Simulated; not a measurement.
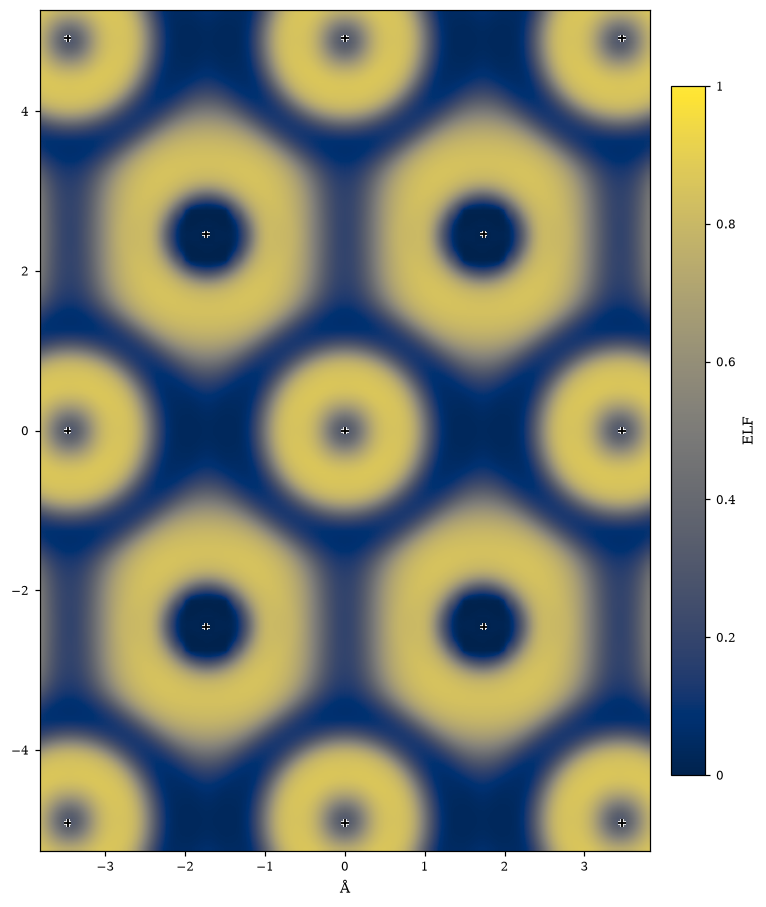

The ELF on a plane through atoms (crosses mark nuclei in the plane).

All numbers below come from DFT r2SCAN, scalar-relativistic, plane waves, PAW.

Candidates:
A. YP, a = 3.47 Å, b = 3.47 Å, c = 3.47 Å, α = 90.00°, β = 90.00°, γ = 90.00°. Space group Pm-3m; started from the CsCl prototype, which need not be the ambient phase.
B. YbSi2, a = 4.05 Å, b = 4.05 Å, c = 3.94 Å, α = 90.00°, β = 90.00°, γ = 120.00°. Space group P6/mmm; started from the AlB2 prototype; computed without spin polarisation; no Hubbard U on the f states and no spin–orbit coupling.

### Which system is this?

Candidate A: YP on the (011) plane of the conventional cell, which holds Y and P. Y–P (3.01 Å): the ELF peaks at about 0.85 in the valence shell of P, 0.9 Å from its nucleus, and drops to about 0.15 between the two atoms.

Run times: of two timed runs behind this (r2SCAN single point; inputs of 2 to 3 atoms), the shorter took 2.9 s of wall time and the longer 8.2 s, on 2 threads of Arm Neoverse V2. The hosts were shared with other jobs. The program was a development build.
